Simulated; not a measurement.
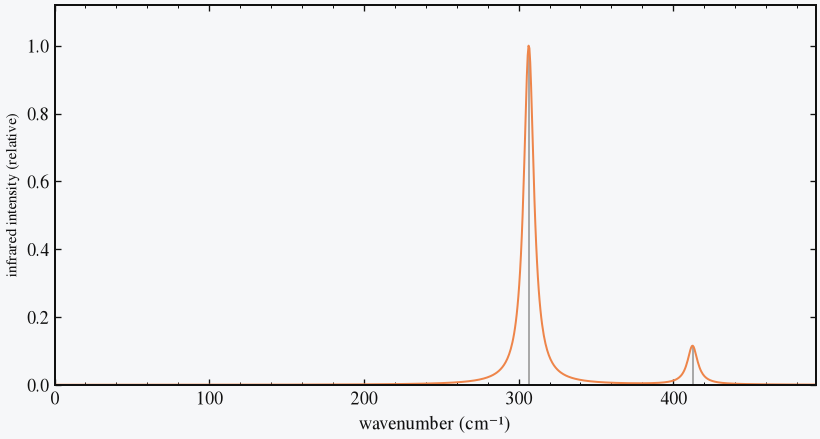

The picture above shows the infrared spectrum of the zone-centre phonons for SnO, space group P6_3mc (No. 186) (cell built by us, not taken from a database). Lines are broadened by Lorentzians of 8 cm⁻¹ full width; the spectrum is scaled to its strongest line. These are zero-field (TO) frequencies; inactive modes don't show. Modes with imaginary frequency are left out of the spectrum.

The given structure:
```xyz
4
Lattice="3.2902 0.0000 0.0000 -1.6451 2.8494 0.0000 0.0000 0.0000 8.5161" Properties=species:S:1:pos:R:3 pbc="T T T"
Sn    0.0000    1.8996    0.0022
Sn    1.6451    0.9498    4.2602
O     0.0000    1.8996    3.1914
O     1.6451    0.9498    7.4494
```

Computed with an electronic-structure code: perturbation theory at the zone centre of a relaxed insulator, optical modes (intensities summed over a level), dielectric tensors and Born charges, a negative frequency is imaginary, spin-unpolarised plane waves. Level: PBEsol.

```csv
setting,value
periodic directions,3
potentials,PAW
wave cutoff,420 eV
k mesh,9×9×4
```

Which are the strongest infrared lines?

Answer. The strongest infrared line is at 306.6 cm⁻¹, followed by 412.4 (11 % of it).

Note: response not fully shown to be converged on the k mesh.

The PBEsol phonon run behind this took 2.2 min of wall time on 2 threads of Arm Neoverse V1, with a peak memory of 1 GiB. Command: `dft run input.yaml --threads 2 --pin off --max-ram 2211MiB --backend cpu --events-out ev --progress --plain --runs-dir out`. The host was shared with other jobs. The program was a development build.
